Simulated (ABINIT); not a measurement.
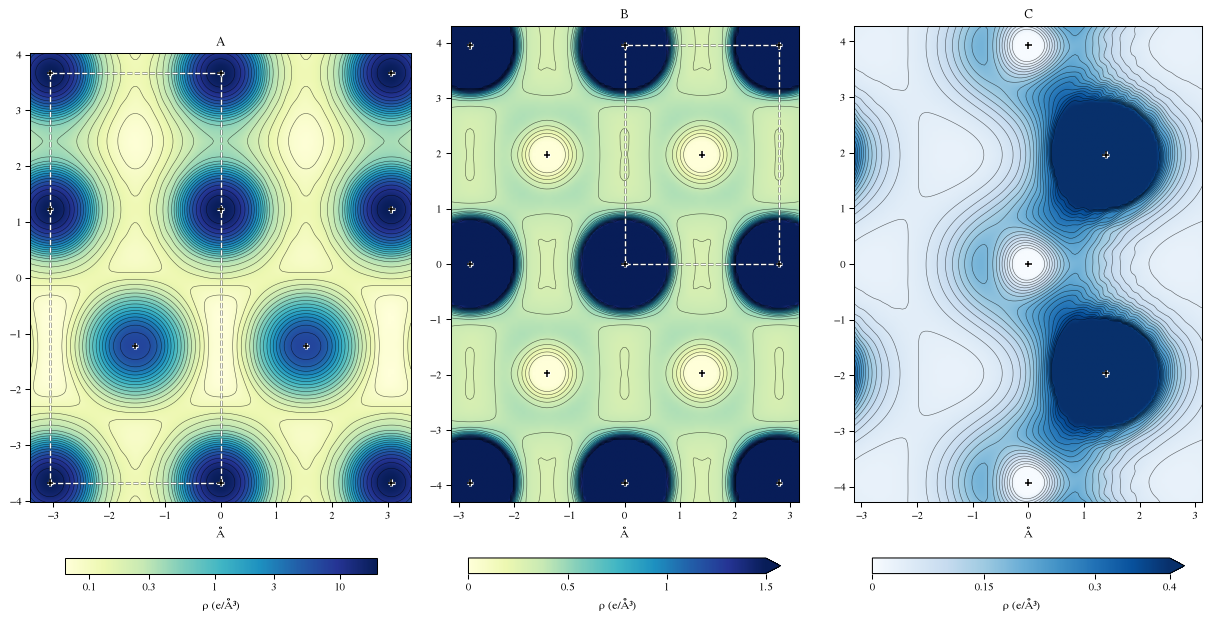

The valence electron density of 3 systems, each on a plane through atoms (crosses mark nuclei in the plane).

The calculation used Kohn-Sham DFT of a periodic cell, PBE, JTH PAW PBE v2.0 (ABINIT).

System 1: AlCu, the (110) plane of the conventional cell. Space group F-43m; a cell that goes back to a database of computed crystals (as listed there, or changed since), not necessarily the ambient phase; a generated structure, not necessarily the stable one.

```yaml
crystal:
  lattice:
    - [5.55362, 0.00000, 0.00000]
    - [0.00000, 0.00000, -5.55362]
    - [0.00000, 5.55362, 0.00000]
  atoms:
    - { symbol: Al, position: [0.75000, 0.75000, 0.25000] }
    - { symbol: Al, position: [0.25000, 0.75000, 0.75000] }
    - { symbol: Al, position: [0.25000, 0.25000, 0.25000] }
    - { symbol: Al, position: [0.75000, 0.25000, 0.75000] }
    - { symbol: Cu, position: [0.50000, 0.50000, 0.00000] }
    - { symbol: Cu, position: [0.00000, 0.50000, 0.50000] }
    - { symbol: Cu, position: [0.00000, 0.00000, 0.00000] }
    - { symbol: Cu, position: [0.50000, 0.00000, 0.50000] }
```

System 2: Ga$_{2}$O, the (110) plane of the conventional cell. Space group P6/mmm; a cell that goes back to a database of computed crystals (as listed there, or changed since), not necessarily the ambient phase; a generated structure, not necessarily the stable one.

```cif
data_structure
_symmetry_space_group_name_H-M 'P 1'
_symmetry_Int_Tables_number 1
_cell_length_a 4.2377
_cell_length_b 4.2377
_cell_length_c 3.0597
_cell_angle_alpha 90.000
_cell_angle_beta 90.000
_cell_angle_gamma 120.000
_cell_volume 47.58
loop_
_atom_site_label
_atom_site_type_symbol
_atom_site_fract_x
_atom_site_fract_y
_atom_site_fract_z
_atom_site_occupancy
Ga1 Ga 0.66667 0.33333 0.50000 1
Ga2 Ga 0.33333 0.66667 0.50000 1
O1 O 0.00000 0.00000 0.00000 1
```

System 3: MnSi, the (011) plane of the conventional cell. Space group Pm-3m; a cell that goes back to a database of computed crystals (as listed there, or changed since), not necessarily the ambient phase; a generated structure, not necessarily the stable one; computed pressure about −3 GPa in this cell; spin-polarised.

```
CELL_PARAMETERS angstrom
2.79685 0.00000 0.00000
0.00000 2.79685 0.00000
0.00000 0.00000 2.79685
ATOMIC_POSITIONS crystal
Mn 0.50000 0.50000 0.50000
Si 0.00000 0.00000 0.00000
```

Which map belongs to which system?

Panel A is system 2, Ga$_{2}$O: the plane holds Ga and O. Ga–Ga (2.45 Å): ρ at the midpoint is about 0.36 e/Å³. Panel B is system 3, MnSi: the plane holds Mn and Si. Mn–Si (2.42 Å): the density is about 0.41 e/Å³ at the midpoint. Panel C is system 1, AlCu: the plane holds Al and Cu. Al–Cu (2.40 Å): the density is about 0.35 e/Å³ at the midpoint.

Run times: 3 timed runs behind this (PBE band structure; inputs of 2 to 3 atoms) needed 54 to 91 s of wall time each, on one thread of Arm Neoverse V1 or Arm Neoverse V2. Launch command: `abinit run.abi > log 2>&1`. The hosts were shared with other jobs, which can slow a run.
